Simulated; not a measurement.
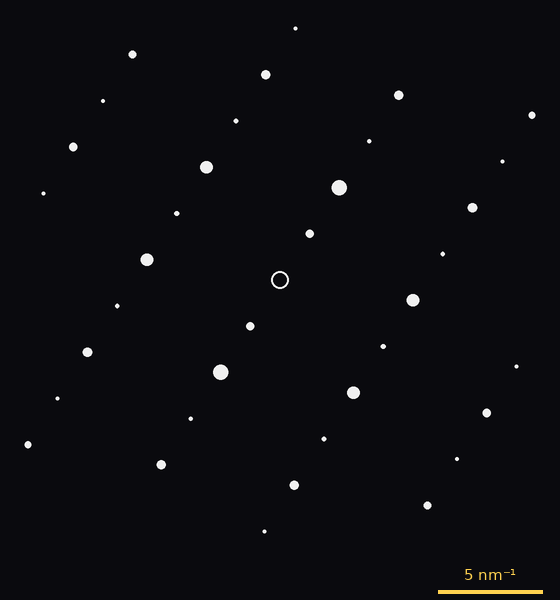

The pattern is a kinematic simulation for 200 kV electrons (no multiple scattering; isotropic B = 0.8 Å²).

It belongs to Sr₂H₆Os, space group Fm-3m (No. 225), a = 7.55 Å. Structure: coordinates from a relaxation with DFT, PAW plane waves, pbesol; the starting structure was generated, so it need not be a known form of this composition.

### Measure the pattern against the scale bar and name the zone.

The spots form a rectangular net whose two shortest vectors correspond to d = 3.77 Å and 1.69 Å, 90.0° apart. They index as 0 0 2 and 2 -4 0 (weak), so the zone axis is [210] (or an equivalent direction of <210>).

### List the strongest reflections.

Strongest reflections with d > 0.80 Å, one of each family (|F|² from tabulated Gaussian fits of the electron scattering factors, times a small damping for the curvature of the Ewald sphere):

```csv
hkl,d (Å),I (strongest = 100)
0 0 4,1.887,100
2 -4 2,1.540,49
2 -4 6,1.008,15
0 0 8,0.943,14
4 -8 0,0.844,9
0 0 2,3.773,9
```

The run behind this (9 atoms in its input) took 48 s of wall time on 2 threads of Arm Neoverse V1. Command: `dft run input.yaml --threads 2 --pin off --max-ram 3584MiB --backend cpu --events-out ev --progress --plain --runs-dir out`. The host was shared, so the time is rough. The program was a development build.
